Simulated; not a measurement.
## Electronic structure of Sc$_{3}$In in real space

```xyz
8
Lattice="6.4194 0.0000 0.0000 -3.2097 5.5594 0.0000 0.0000 0.0000 5.2205" Properties=species:S:1:pos:R:3 pbc="T T T"
Sc    1.6217    0.9363    3.9154
Sc    3.2097    3.6868    3.9154
Sc   -1.5881    4.6231    1.3051
Sc    1.5880    4.6231    1.3051
Sc    0.0000    1.8726    1.3051
Sc    4.7978    0.9363    3.9154
In    3.2097    1.8531    1.3051
In    0.0000    3.7063    3.9154
```

Space group P6₃/mmc; a structure generated by program, which may or may not match a known phase; spin-polarised.

Method: DFT PBE, scalar-relativistic, plane waves, PAW.

Core electrons are frozen (PAW), and the valence fields are smoothed inside the atomic spheres.

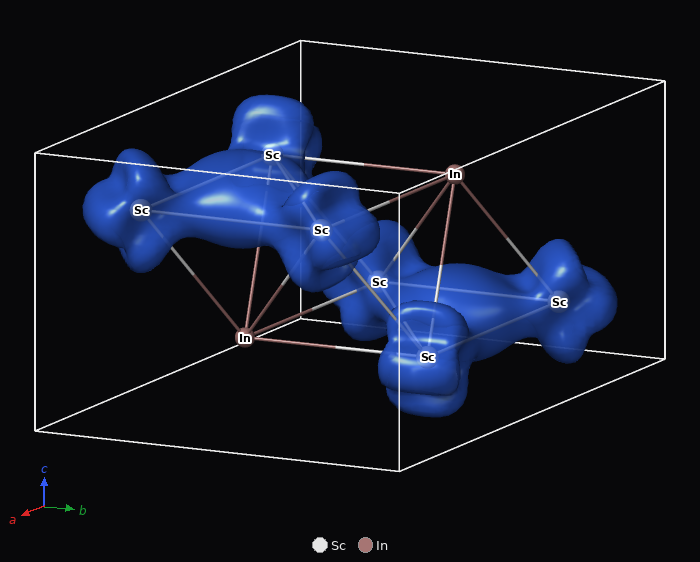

Figure 1. Isosurface of the magnetisation density (up minus down) at +0.03 e/Å³ (blue), seen at an oblique angle. Sticks mark near contacts.

> Which atoms carry the moments, and with what signs?

The largest spin moments sit on Sc: +0.3 μB (×6) in one cell of 8 atoms: parallel moments (a ferromagnetic arrangement) in this solution. The cell of the calculation (8 atoms) carries 2.9 μB of net spin moment.

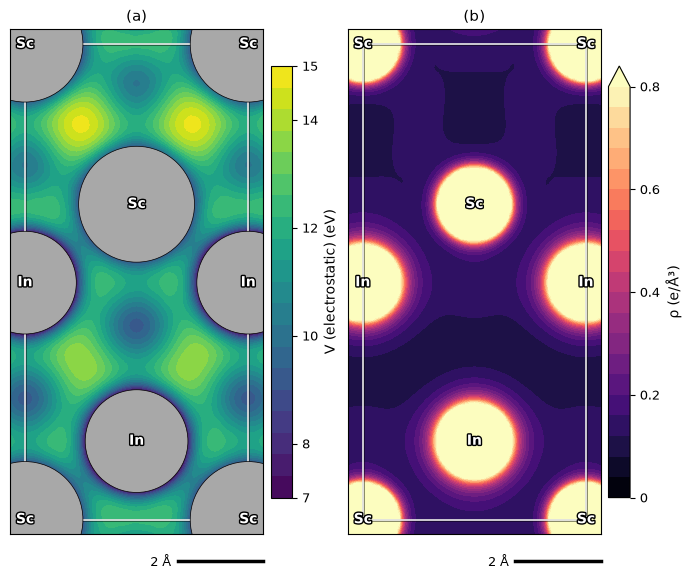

Figure 2. (a) electrostatic potential energy of an electron; (b) valence electron density on the (110) plane of the conventional cell. Grey discs cover the atomic cores in the potential map.

> Interpret the plot.

- Atoms in the plane: Sc and In.
- Sc–In (3.19 Å): ρ is about 0.16 e/Å³ halfway.
- Between the atoms the lowest density in this plane is 0.09 e/Å³.
- Outside the cores the potential energy rises away from the atoms and is highest about 2.3 Å from the nearest atoms; its zero is arbitrary.

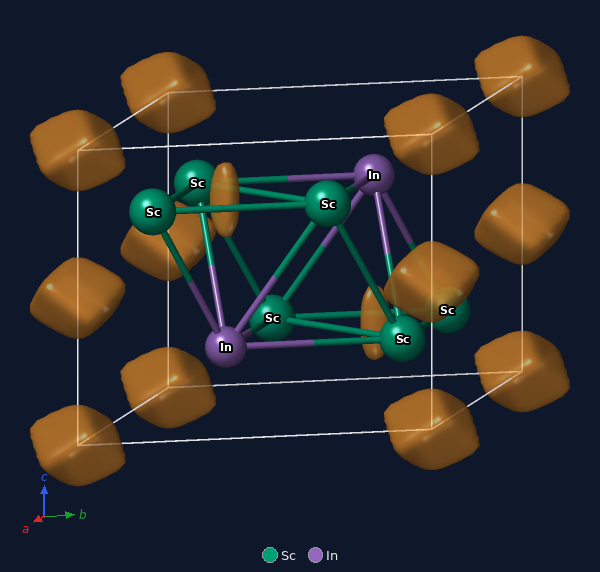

Figure 3. Isosurface of the ELF at 0.65 (orange), seen slightly off an axis. Only the valence region is drawn (cores and ρ < 0.01 e/Å³ removed). Sticks mark near contacts.

> Where are the electrons localised?

The ELF exceeds this value in four pockets between the atoms, centred on no nucleus (multi-centre or interstitial), counted in one cell of 8 atoms. Any copies at cell faces, edges or corners count once.


Sc–Sc (3.18 Å): the ELF is about 0.25 at the midpoint; no shared electron pair shows on this line. Sc–In (3.19 Å): the ELF is about 0.40 at the midpoint.

> Metal or insulator at this level of theory?

It is gapless in this calculation (a metal or semimetal).

The PBE cell relaxation behind this (8 atoms in its input) took 3.3 min of wall time on one thread of AMD EPYC 7R13 (Zen 3), with a peak memory of 0.9 GiB. Launch command: `dft run input.yaml --threads 1 --pin off --max-ram 2560MiB --backend cpu --events-out ev --progress --plain --runs-dir out`. The host was shared with other jobs. The program was a development build.
